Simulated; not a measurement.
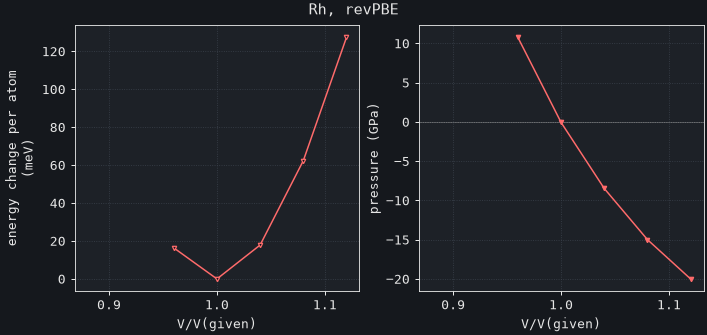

Plotted: energy change per atom and pressure against V/V(given) for Rh, space group P6_3/mmc (No. 194).

Starting cell:
```yaml
crystal:
  lattice:
    - [2.73785, 0.00000, 0.00000]
    - [-1.36892, 2.37105, 0.00000]
    - [0.00000, 0.00000, 4.41090]
  atoms:
    - { symbol: Rh, position: [0.33333, 0.66667, 0.25000] }
    - { symbol: Rh, position: [0.66667, 0.33333, 0.75000] }
```

Calculation: plane-wave DFT, scalar-relativistic PAW made under PBE with cores redone for the functional, no dispersion; the given relaxed cell is scaled uniformly, energy at zero smearing counts from the unscaled cell, pressure at the given Fermi-Dirac smearing is positive in compression. Level: revPBE, no spin polarisation.

wave cutoff 420 eV; smearing width 0.1 eV; k mesh 15×15×8.

V(given) is 14.32 Å³/atom.

The points at V/V(given) 0.88 and 0.92 are left out of the plot. What values does the calculation give there?

```json
{"V/V(given)": "0.88", "energy change per atom (meV)": "193", "pressure (GPa)": "42.38"}
{"V/V(given)": "0.92", "energy change per atom (meV)": "77", "pressure (GPa)": "24.62"}
```

Timing: 7 timed runs behind this (revPBE equation of state; inputs of 2 atoms) took 1.9 to 3.8 s of wall time each (median 2.2 s), on 2 threads (processor not recorded). The program was a development build.
